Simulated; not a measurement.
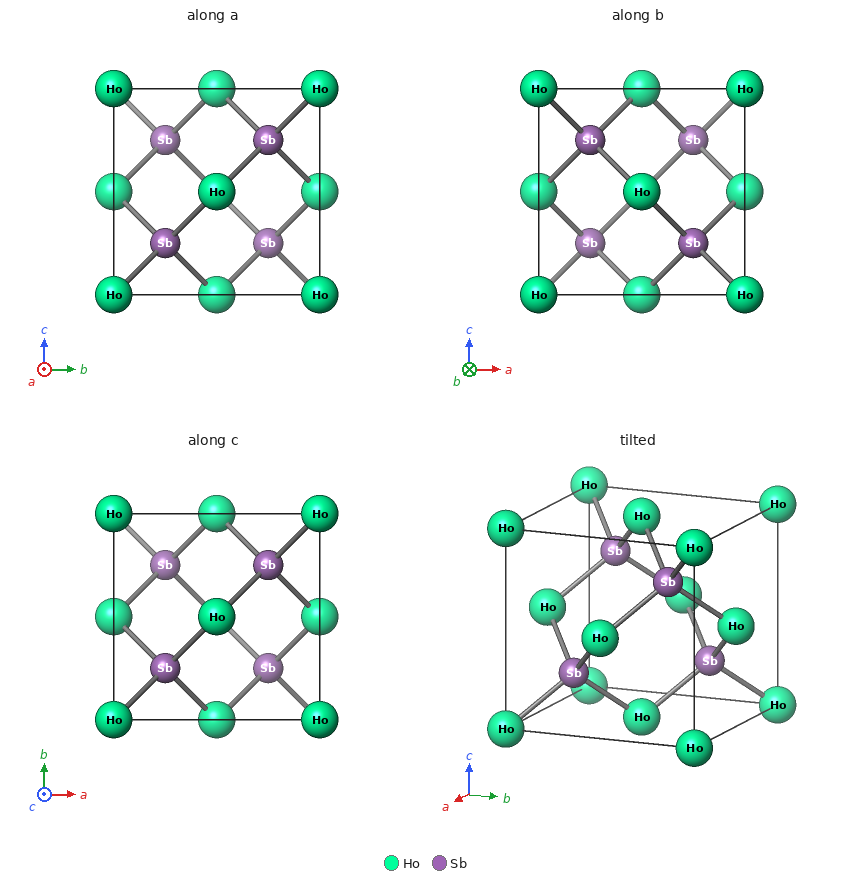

Crystal structure, ball-and-stick style, seen along the a axis, along the b axis, along the c axis and slightly off an axis. Thin lines show the conventional unit cell, with boundary atoms drawn in all their periodic places.

Lattice parameters: a = 6.732 Å, b = 6.732 Å, c = 6.732 Å, α = 90.00°, β = 90.00°, γ = 90.00°. Put a along x and b in the xy plane.

### Reconstruct the structure as a POSCAR file.

```
Ho Sb
1.0
     6.732    0.000    0.000
     0.000    6.732    0.000
     0.000    0.000    6.732
Ho Sb
4 4
Direct
  0.0000 0.0000 0.0000
  0.0000 0.5000 0.5000
  0.5000 0.0000 0.5000
  0.5000 0.5000 0.0000
  0.2500 0.2500 0.7500
  0.2500 0.7500 0.2500
  0.7500 0.2500 0.2500
  0.7500 0.7500 0.7500
```

It goes back to a structure type filled with these elements by a generator (whether the compound takes this form wasn't checked). Earlier steps of the study, as a rule a relaxation of our own, may have changed the cell and positions, so they can lie some per cent off the listed ones. A calculation with the program used it as input.

At this level of theory the run's own cell isn't at rest (compressed, at 5 GPa), so its distances can differ from those at equilibrium, the more so the softer the solid.

Timing: the PBE single point behind this (2 atoms in its input) took 40 s of wall time on 2 threads of Arm Neoverse V2, with a peak memory of 0.43 GiB. Launch command: `dft run input.yaml --threads 2 --pin off --max-ram 2662MiB --backend cpu --events-out ev --progress --plain --runs-dir out`. The host was shared with other jobs. The program was a development build.
